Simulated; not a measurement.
Given this structure, the geometry relaxed with the program, DFT PBEsol, scalar-relativistic, plane waves, PAW; the starting structure was generated, so it need not be a known form of this composition, written in its standard cell:

```cif
data_structure
_symmetry_space_group_name_H-M 'P6_3/mmc'
_symmetry_Int_Tables_number 194
_cell_length_a 3.2048
_cell_length_b 3.2048
_cell_length_c 6.4127
_cell_angle_alpha 90.000
_cell_angle_beta 90.000
_cell_angle_gamma 120.000
_cell_volume 57.04
loop_
_atom_site_label
_atom_site_type_symbol
_atom_site_symmetry_multiplicity
_atom_site_Wyckoff_symbol
_atom_site_fract_x
_atom_site_fract_y
_atom_site_fract_z
_atom_site_occupancy
Ti1 Ti 2 a 0.00000 0.00000 0.00000 1
S1 S 2 c 0.33333 0.66667 0.25000 1
```

What does the kinematic electron diffraction pattern along [201] look like at 120 kV (B = 1 Å²)?

The spots form a centred rectangular net whose two shortest vectors correspond to d = 2.78 Å and 2.10 Å, 67.8° apart. They are 0 1 0 and 1 0 -2. The pattern has symmetry 2mm. No reflection of this zone is absent.

Strongest reflections with d > 0.80 Å, one of each family (|F|² from tabulated Gaussian fits of the electron scattering factors, times a small damping for the curvature of the Ewald sphere):

```
    hkl  d (Å)  I (strongest = 100)
 1 0 -2  2.098                  100
  0 1 0  2.775                   32
2 -1 -4  1.133                   27
  0 3 0  0.925                   12
 1 2 -2  0.997                   10
  0 2 0  1.388                    7
```

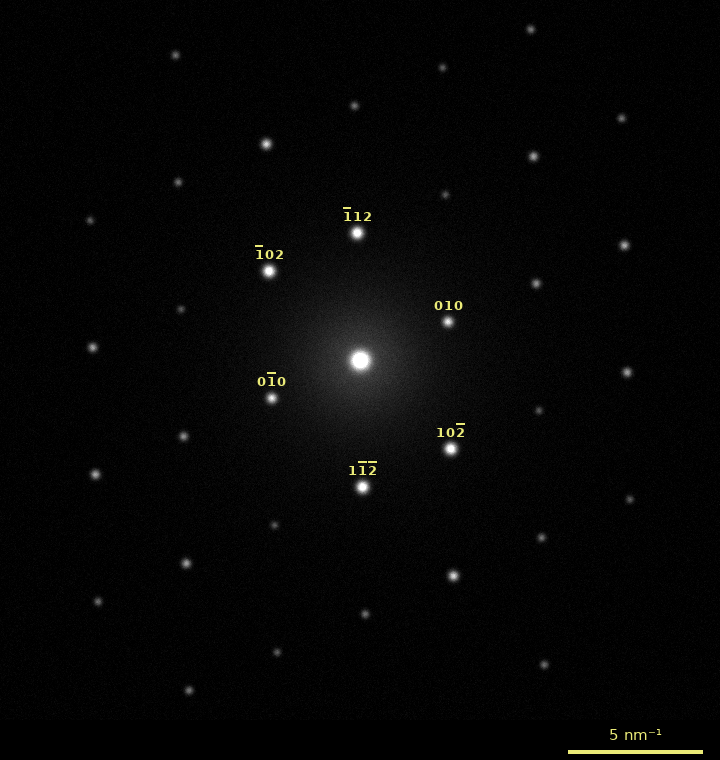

Calculated pattern, seen from the source side with [201] pointing towards the source.

Cost: the PBEsol cell relaxation behind this (4 atoms in its input) took 22 s of wall time on 4 threads (processor not recorded). The program was a development build.
